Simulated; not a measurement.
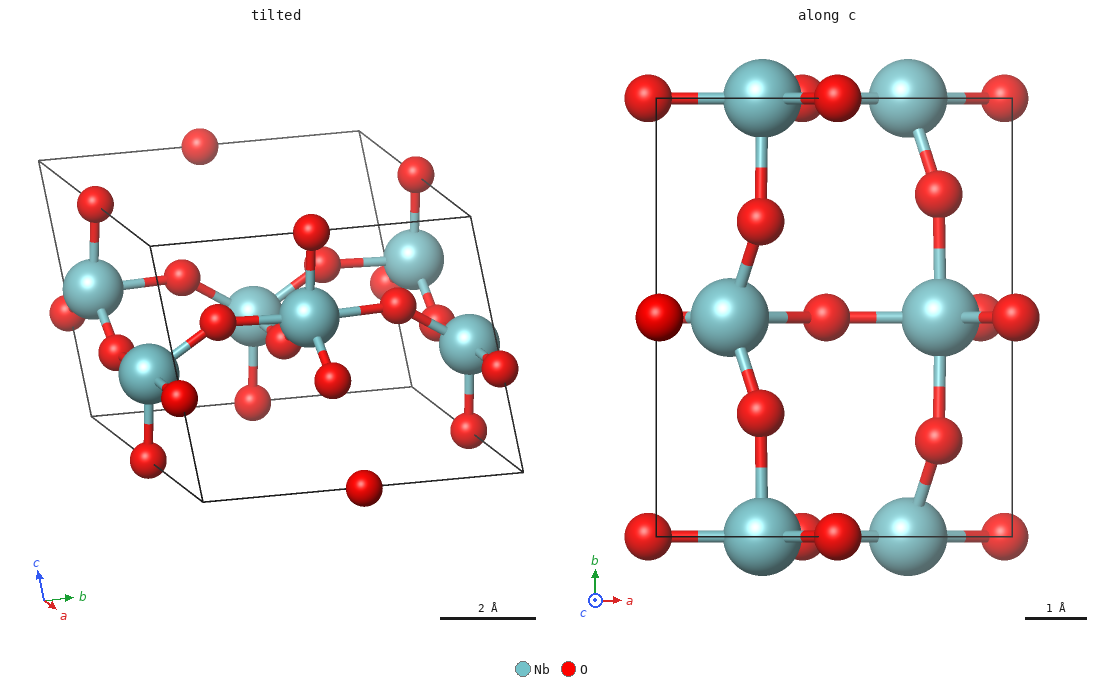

Ball-and-stick drawing of the structure, looking slightly off an axis and along the c axis. The lines enclose the conventional unit cell; boundary atoms appear with their images. Cell: a = 7.22 Å, b = 7.20 Å, c = 5.85 Å, α = 90.00°, β = 125.79°, γ = 90.00°.

The structure comes from a structure type filled with these elements by a generator (whether the compound takes this form wasn't checked). Earlier steps of the study may have refined or changed the cell and positions. The program was used for an electronic-structure calculation on it.

Question: What is this?

Answer: The formula is Nb2O5. Space group: Cm (No. 8). Lattice: base-centred monoclinic. Atoms per cell: 14 (4 Nb, 10 O). Nb bonds to five O in a distorted trigonal bipyramidal arrangement at about 1.8 to 2.1 Å. About every O there are two Nb at about 1.8 to 2.1 Å. The bonds build a three-dimensional framework.

Run with an electronic-structure code, DFT PBE, scalar-relativistic, plane waves, PAW and these settings: an energy cutoff of 420 eV, k-points about 0.23 Å⁻¹ apart, Gaussian smearing of 0.02 eV, no spin polarisation.

Question: What is the band gap, if any?

Answer: A semiconductor at this level, with a gap of 2.36 eV, indirect.

Question: State the Bader charges by element.

Answer: Nb +2.74 e; O -1.10 e.

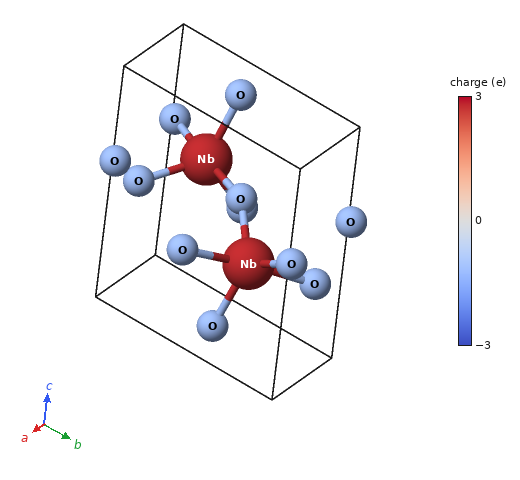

The atoms coloured by those charges. The run's cell of 7 atoms is drawn, so axes and origin can differ from the first picture.

Question: Are forces and stress small enough to call this relaxed?

Answer: Yes. The largest force is 0.01 eV/Å. The pressure is 0.0 GPa, close to zero.

The PBE single point behind this (7 atoms in its input) took 4.2 min (wall time) on one thread of Arm Neoverse V1, with a peak memory of 0.82 GiB. Command: `dft run input.yaml --threads 1 --pin off --max-ram 2560MiB --backend cpu --events-out ev --progress --plain --runs-dir out`. The host was shared, and the program was a development build.
